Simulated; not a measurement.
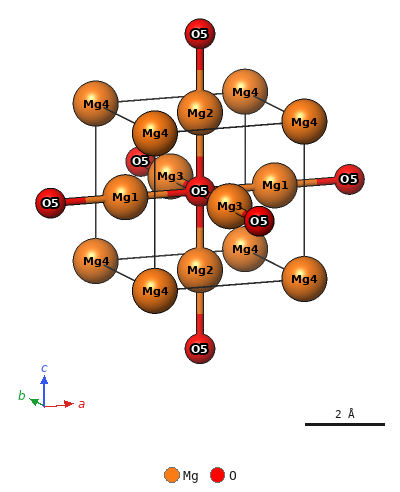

The input geometry of run 1 (ball-and-stick view of the cell of the calculation, seen slightly off an axis; bonded neighbours outside the cell are drawn too; atoms are numbered from 1 in the order of the input).

## Two runs on Mg4O

System: Mg4O (Pm-3m, 5 atoms in the cell).
Method of run 1: DFT PBE, scalar-relativistic, plane waves, PAW, spin-polarised.

The structure was made by a generator, so it may or may not be a known phase. Text and figures count atoms from 1; the logs count them from 0 in places.

The input, run 1:
```yaml
crystal:
  lattice:
    - [4.09571262, 0.0, 0.0]
    - [0.0, 4.09571262, 0.0]
    - [0.0, 0.0, 4.09571262]
  atoms:
    - { symbol: Mg, position: [0.0, 0.5, 0.5] }
    - { symbol: Mg, position: [0.5, 0.5, 0.0] }
    - { symbol: Mg, position: [0.5, 0.0, 0.5] }
    - { symbol: Mg, position: [0.0, 0.0, 0.0] }
    - { symbol: O, position: [0.5, 0.5, 0.5], spin: 1.0 }
basis:
  ecutwfc: 420
kpoints:
  mp_grid: { grid: [4, 4, 4] }
hamiltonian:
  xc: pbe
scf:
  occupations: { method: gaussian, width: 0.1 }
  lower_state_search: "off"
output:
  forces: true
  stress: true
  eigenvalues: true
  populations: true
magnetization:
  spin_polarized: true
```

Launched with:
```bash
dft run input.yaml --threads 1 --pin off --max-ram 2048MiB --backend cpu --events-out ev --progress --plain --runs-dir out
```

Hardware: 1 thread of Intel Xeon @ 2.90GHz (Ice Lake), 16 GiB of memory available, shared host.

Output, shortened to warnings, some set-up lines, iterations and results (run 1):
```
WARN: the starting moments were not kept: the SCF closed with an absolute magnetisation of 1.1e-5 μB, where they sum to 1 μB in size (1 site). That is at most 0.1 of that sum. Measured as dr2_m measures the in/out step, that magnetisation stands 6.6e-12 eV from none, at or under the dr2_threshold of 1.0e-7 eV: it is no larger than a step whose dr2_m would equal this threshold. The system may hold …
Basis set: ecut = 420 eV, 1357 PW (Γ), exchange–correlation on 60×60×60 points (8 copies of the dense FFT grid, shifted against one another)
Symmetry: 48 space group operations
k-points: 10 of 64
Initial density: superposition of atomic densities (chi_scale 0.1, normalization cell, long waves kept (reshape's long-wave potential 0.06 eV rms))
[...]
SCF iter   1: F=—  HF=-8264.525972 eV  |F-HF|=—  |Δ(HF+E_count)|=         —  Δρ=7.38e-2 (↑7.38e-2 ↓2.43e-2)  dr2=7.13e0  dr2_m=5.30e-1  M=0.028 μB ∫|m|=0.321 μB  β_m=0.30  …
SCF iter   2: F=—  HF=-8263.340289 eV  |F-HF|=—  |Δ(HF+E_count)|=    1.19e0  Δρ=3.35e-2 (↑3.35e-2 ↓1.86e-2)  dr2=1.04e0  dr2_m=3.29e-1  M=0.018 μB ∫|m|=0.216 μB  β_m=0.30  …
SCF iter   3: F=—  HF=-8263.284153 eV  |F-HF|=—  |Δ(HF+E_count)|=   5.61e-2  Δρ=2.07e-2 (↑1.87e-2 ↓2.07e-2)  dr2=3.90e-1  dr2_m=1.95e-1  M=0.012 μB ∫|m|=0.159 μB  β_m=0.30  …
SCF iter   4: F=—  HF=-8263.217956 eV  |F-HF|=—  |Δ(HF+E_count)|=   6.62e-2  Δρ=1.60e-2 (↑1.26e-2 ↓1.60e-2)  dr2=3.29e-2  dr2_m=1.16e-1  M=0.008 μB ∫|m|=0.116 μB  β_m=0.30  …
SCF iter   5: F=—  HF=-8263.239106 eV  |F-HF|=—  |Δ(HF+E_count)|=   2.12e-2  Δρ=1.07e-2 (↑1.06e-2 ↓1.07e-2)  dr2=1.23e-2  dr2_m=6.66e-2  M=0.005 μB ∫|m|=0.092 μB  β_m=0.30  …
[... 5 lines ...]
SCF iter  11: F=—  HF=-8263.271275 eV  |F-HF|=—  |Δ(HF+E_count)|=   8.23e-6  Δρ=2.84e-5 (↑1.85e-5 ↓2.84e-5)  dr2=7.89e-7  dr2_m=1.90e-7  M=-0.000 μB ∫|m|=0.001 μB  β_m=0.79  …
SCF iter  12: F=-8263.271275 eV  HF=-8263.271275 eV  |F-HF|=1.94e-8  |Δ(HF+E_count)|=   3.54e-7  Δρ=4.65e-6 (↑4.65e-6 ↓3.28e-6)  dr2=6.51e-8  dr2_m=2.88e-9  M=-0.000 μB …
SCF iter  13: F=-8263.271275 eV  HF=-8263.271275 eV  |F-HF|=9.22e-10  |Δ(HF+E_count)|=  5.86e-10  Δρ=7.67e-7 (↑7.63e-7 ↓7.67e-7)  dr2=2.22e-9  dr2_m=1.09e-10  M=0.000 μB …
SCF iter  14: F=-8263.271275 eV  HF=-8263.271275 eV  |F-HF|=1.62e-10  |Δ(HF+E_count)|=  1.44e-10  Δρ=3.05e-7 (↑3.05e-7 ↓2.69e-7)  dr2=3.06e-10  dr2_m=1.98e-11  M=0.000 μB …
SCF 1 converged in 14 iterations: F = -8263.271275 eV  dr2 = 3.06e-10
SCF converged after 14 iterations
Magnetization: 0.0000 μB (23.0000 up, 23.0000 down)
Absolute magnetization: 0.0000 μB (∫|ρ↑−ρ↓|, with the PAW one-centre terms)
Spin contamination: 0.0000 ħ² per cell (⟨S²⟩ above its minimum at these occupations)
Per-site moments (μB) at R_I (Å): [(3.670730440600389e-7, 0.8447407278749999), (3.6707304417165075e-7, 0.8447407278749999), (3.670730441618747e-7, 0.8447407278749999), (-1.975570781607663e-9, 1.194643794049745), (-1.0561638849567595e-6, 0.8447407278749999)]
Free energy (F): -8263.271275 eV
Harris-Foulkes:  -8263.271275 eV  (|F-HF|=1.62e-10)
Internal energy: -8263.267643 eV  (E = F + TS)
E sigma→0 (E₀):  -8263.269459 eV
Entropy (-TS):   -0.003632 eV (-0.726 meV/atom)
Fermi energy:    9.550415 eV
--- Per-component energies (eV) ---
  E_band       = -1281.341669
  E_kinetic    = 490.030316
  E_local      = -6251.049243  (includes V_loc(G=0)·N_el)
  E_nonlocal   = 430.237694
  E_hartree    = 2220.563509
  E_xc         = -195.262467
  E_vxc        = -251.261653  (∫ρ·V_xc dr)
  E_paw        = -1324.480039  (= ΣΔE_a)
  E_vpaw       = -140.427696  (= ΣTr[D̂ρ^β])
  E_aug_tail   = 0.002464  (compensation charges beyond the density's cutoff)
  E_ewald      = -3633.309878
  E_smearing   = -0.003632  (= −TS)
  E_closure    = -0.000000  (closes the sum)
  Σ components = -8263.271275   (vs F -8263.271275, Δ=0.00e0)
--- Forces (eV/Å), atoms counted from 1 ---
  atom   1  Mg     0.00000000     0.00000000    -0.00000000
  atom   2  Mg     0.00000000     0.00000000    -0.00000000
  atom   3  Mg     0.00000000    -0.00000000     0.00000000
  atom   4  Mg    -0.00000000     0.00000000     0.00000000
  atom   5  O      0.00000000     0.00000000     0.00000000
  max |Σ_I F_I| component: 9.70e-29 eV/Å
--- Stress (GPa, compression-positive) ---
       21.219343       0.000000       0.000000
        0.000000      21.219343       0.000000
       -0.000000       0.000000      21.219343
  P = ⅓ Tr σ = 21.2193 GPa (212.193 kbar)
--- Löwdin populations: 5 sites ---
  site symbol       q [e]    m [muB]
     0     Mg      9.0935     0.0000
     1     Mg      9.0935     0.0000
     2     Mg      9.0935     0.0000
     3     Mg      9.4877     0.0000
     4      O      7.4690    -0.0000
  spilling = 0.038319 (of n_electrons = 46.000000)
```

The input of run 2 differs as follows (lines with − go, lines with + come):
```diff
-    - [4.09571262, 0.0, 0.0]
-    - [0.0, 4.09571262, 0.0]
-    - [0.0, 0.0, 4.09571262]
+    - [4.4215796633, 0.0, 0.0]
+    - [0.0, 4.4215796633, 0.0]
+    - [0.0, 0.0, 4.4215796633]
```

How does run 2 compare with run 1?

With the same functional and potentials, run 2 lies 196.4 meV per atom lower. The pressure goes from 21.22 to 0.11 GPa. The volume per atom goes from 13.74 to 17.29 Å³. The SCF takes 13 iterations against 14. The plane waves at Γ go from 1357 to 1743.

Output, shortened to warnings, some set-up lines, iterations and results (run 2):
```
WARN: the starting moments were not kept: the SCF closed with an absolute magnetisation of 1.3e-5 μB, where they sum to 1 μB in size (1 site). That is at most 0.1 of that sum. Measured as dr2_m measures the in/out step, that magnetisation stands 8.6e-12 eV from none, at or under the dr2_threshold of 1.0e-7 eV: it is no larger than a step whose dr2_m would equal this threshold. The system may hold …
Basis set: ecut = 420 eV, 1743 PW (Γ), exchange–correlation on 60×60×60 points (8 copies of the dense FFT grid, shifted against one another)
Symmetry: 48 space group operations
k-points: 10 of 64
Initial density: superposition of atomic densities (chi_scale 0.1, normalization cell, long waves kept (reshape's long-wave potential 0.10 eV rms))
[...]
SCF iter   1: F=—  HF=-8266.258341 eV  |F-HF|=—  |Δ(HF+E_count)|=         —  Δρ=7.75e-2 (↑7.75e-2 ↓3.86e-2)  dr2=1.45e1  dr2_m=3.48e-1  M=0.217 μB ∫|m|=0.461 μB  β_m=0.30  …
SCF iter   2: F=—  HF=-8264.180316 eV  |F-HF|=—  |Δ(HF+E_count)|=    2.08e0  Δρ=2.51e-2 (↑2.51e-2 ↓2.15e-2)  dr2=7.21e-1  dr2_m=3.36e-1  M=0.019 μB ∫|m|=0.271 μB  β_m=0.30  …
SCF iter   3: F=—  HF=-8264.211781 eV  |F-HF|=—  |Δ(HF+E_count)|=   3.15e-2  Δρ=1.89e-2 (↑1.70e-2 ↓1.89e-2)  dr2=3.74e-1  dr2_m=2.04e-1  M=0.008 μB ∫|m|=0.211 μB  β_m=0.30  …
SCF iter   4: F=—  HF=-8264.198538 eV  |F-HF|=—  |Δ(HF+E_count)|=   1.32e-2  Δρ=1.34e-2 (↑1.34e-2 ↓1.24e-2)  dr2=1.52e-2  dr2_m=1.25e-1  M=0.002 μB ∫|m|=0.161 μB  β_m=0.30  …
SCF iter   5: F=—  HF=-8264.219413 eV  |F-HF|=—  |Δ(HF+E_count)|=   2.09e-2  Δρ=9.91e-3 (↑9.61e-3 ↓9.91e-3)  dr2=5.54e-3  dr2_m=7.37e-2  M=-0.001 μB ∫|m|=0.129 μB  β_m=0.30  …
SCF iter   6: F=—  HF=-8264.233198 eV  |F-HF|=—  |Δ(HF+E_count)|=   1.38e-2  Δρ=7.51e-3 (↑7.34e-3 ↓7.51e-3)  dr2=3.17e-4  dr2_m=4.35e-2  M=-0.002 μB ∫|m|=0.103 μB  β_m=0.30  …
SCF iter   7: F=—  HF=-8264.241523 eV  |F-HF|=—  |Δ(HF+E_count)|=   8.32e-3  Δρ=5.76e-3 (↑5.68e-3 ↓5.76e-3)  dr2=1.85e-4  dr2_m=2.59e-2  M=-0.003 μB ∫|m|=0.083 μB  β_m=0.65  …
SCF iter   8: F=—  HF=-8264.253618 eV  |F-HF|=—  |Δ(HF+E_count)|=   1.21e-2  Δρ=3.38e-4 (↑2.82e-4 ↓3.38e-4)  dr2=4.36e-6  dr2_m=7.54e-5  M=-0.002 μB ∫|m|=0.010 μB  β_m=0.75  …
SCF iter   9: F=—  HF=-8264.253440 eV  |F-HF|=—  |Δ(HF+E_count)|=   1.78e-4  Δρ=1.25e-4 (↑1.25e-4 ↓7.59e-5)  dr2=5.02e-6  dr2_m=7.19e-6  M=-0.001 μB ∫|m|=0.003 μB  β_m=0.88  …
SCF iter  10: F=—  HF=-8264.253458 eV  |F-HF|=—  |Δ(HF+E_count)|=   1.77e-5  Δρ=8.03e-5 (↑5.59e-5 ↓8.03e-5)  dr2=1.31e-5  dr2_m=1.72e-7  M=-0.000 μB ∫|m|=0.001 μB  β_m=0.88  …
SCF iter  11: F=-8264.253455 eV  HF=-8264.253455 eV  |F-HF|=3.65e-8  |Δ(HF+E_count)|=   2.45e-6  Δρ=3.12e-6 (↑3.12e-6 ↓2.95e-6)  dr2=7.66e-9  dr2_m=5.77e-9  M=-0.000 μB …
SCF iter  12: F=-8264.253455 eV  HF=-8264.253455 eV  |F-HF|=2.29e-9  |Δ(HF+E_count)|=   5.80e-8  Δρ=8.86e-7 (↑8.27e-7 ↓8.86e-7)  dr2=3.28e-10  dr2_m=4.27e-10  M=-0.000 μB …
SCF iter  13: F=-8264.253455 eV  HF=-8264.253455 eV  |F-HF|=1.27e-10  |Δ(HF+E_count)|=   3.92e-9  Δρ=2.04e-7 (↑2.04e-7 ↓1.94e-7)  dr2=1.61e-11  dr2_m=2.46e-11  M=-0.000 μB …
SCF 1 converged in 13 iterations: F = -8264.253455 eV  dr2 = 1.61e-11
SCF converged after 13 iterations
Magnetization: -0.0000 μB (23.0000 up, 23.0000 down)
Absolute magnetization: 0.0000 μB (∫|ρ↑−ρ↓|, with the PAW one-centre terms)
Spin contamination: 0.0000 ħ² per cell (⟨S²⟩ above its minimum at these occupations)
Per-site moments (μB) at R_I (Å): [(-1.613241577810631e-7, 0.9119508055556251), (-1.613241576315713e-7, 0.9119508055556251), (-1.6132415778029248e-7, 0.9119508055556251), (-3.596360576674425e-6, 1.2896931974338341), (4.0065616572721606e-7, 0.9119508055556251)]
Free energy (F): -8264.253455 eV
Harris-Foulkes:  -8264.253455 eV  (|F-HF|=1.27e-10)
Internal energy: -8264.249812 eV  (E = F + TS)
E sigma→0 (E₀):  -8264.251634 eV
Entropy (-TS):   -0.003643 eV (-0.729 meV/atom)
Fermi energy:    6.826980 eV
--- Per-component energies (eV) ---
  E_band       = -1393.749408
  E_kinetic    = 478.061878
  E_local      = -6668.176075  (includes V_loc(G=0)·N_el)
  E_nonlocal   = 429.545779
  E_hartree    = 2379.092539
  E_xc         = -190.043484
  E_vxc        = -244.220302  (∫ρ·V_xc dr)
  E_paw        = -1327.195085  (= ΣΔE_a)
  E_vpaw       = -147.148112  (= ΣTr[D̂ρ^β])
  E_aug_tail   = 0.002353  (compensation charges beyond the density's cutoff)
  E_ewald      = -3365.537716
  E_smearing   = -0.003643  (= −TS)
  E_closure    = 0.000000  (closes the sum)
  Σ components = -8264.253455   (vs F -8264.253455, Δ=0.00e0)
--- Forces (eV/Å), atoms counted from 1 ---
  atom   1  Mg     0.00000000     0.00000000     0.00000000
  atom   2  Mg     0.00000000    -0.00000000    -0.00000000
  atom   3  Mg     0.00000000    -0.00000000    -0.00000000
  atom   4  Mg    -0.00000000    -0.00000000    -0.00000000
  atom   5  O     -0.00000000    -0.00000000    -0.00000000
  max |Σ_I F_I| component: 1.86e-28 eV/Å
--- Stress (GPa, compression-positive) ---
        0.112086      -0.000000       0.000000
       -0.000000       0.112086       0.000000
        0.000000       0.000000       0.112086
  P = ⅓ Tr σ = 0.1121 GPa (1.121 kbar)
--- Löwdin populations: 5 sites ---
  site symbol       q [e]    m [muB]
     0     Mg      9.1049    -0.0000
     1     Mg      9.1049    -0.0000
     2     Mg      9.1049    -0.0000
     3     Mg      9.4833    -0.0000
     4      O      7.4000     0.0000
  spilling = 0.039177 (of n_electrons = 46.000000)
```

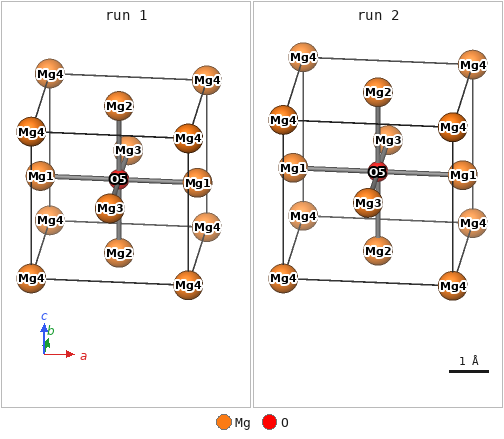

The two input geometries at one scale (ball-and-stick view of the cell of the calculation, seen at an oblique angle). The atoms keep their places relative to the cell (all moves are under 0.005 Å). The drawn cell changes as follows: a = b = c 4.096 → 4.422 Å (+8.0 %); the volume changes by +25.8 %. Among the contacts that change: Mg1–O5 2.048 → 2.211 Å.

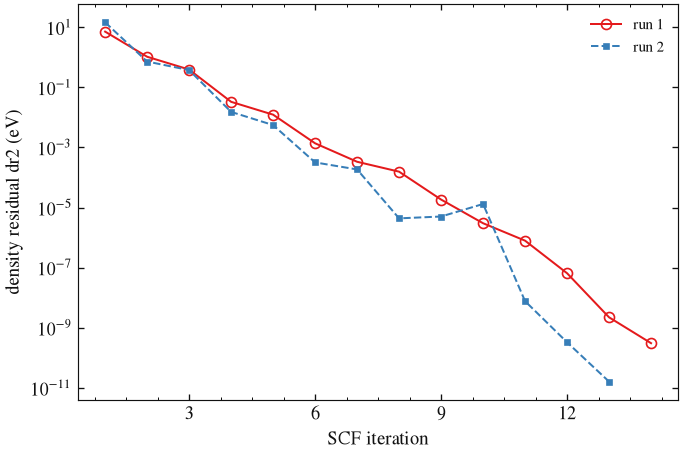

Convergence of the two runs: density residual dr2 against the SCF iteration. Run 1 takes 14 iterations in all, and run 2 takes 13.

The two runs side by side:

| quantity | run 1 | run 2 |
| --- | --- | --- |
| outcome | converged | converged |
| free energy per atom (eV) | −1652.6543 | −1652.8507 |
| energy per atom, smearing taken to zero (eV) | −1652.6539 | −1652.8503 |
| gap on the mesh (eV) | 0.00 | 0.00 |
| net moment of the cell (μB) | 0.00 | 0.00 |
| absolute moment of the cell (μB) | 0.00 | 0.00 |
| pressure (GPa) | 21.22 | 0.11 |
| volume per atom (Å³) | 13.74 | 17.29 |
| largest force (eV/Å) | 0.000 | 0.000 |
| SCF iterations | 14 | 13 |
| irreducible k-points | 10 | 10 |
| plane waves at Γ | 1357 | 1743 |
| wall time (shared host) | 3.1 s | 3.5 s |

For both runs: Warnings: starting moments were lost or changed. For run 1: The cell is under a pressure of 21 GPa at this level, so it is not at its volume of zero pressure.
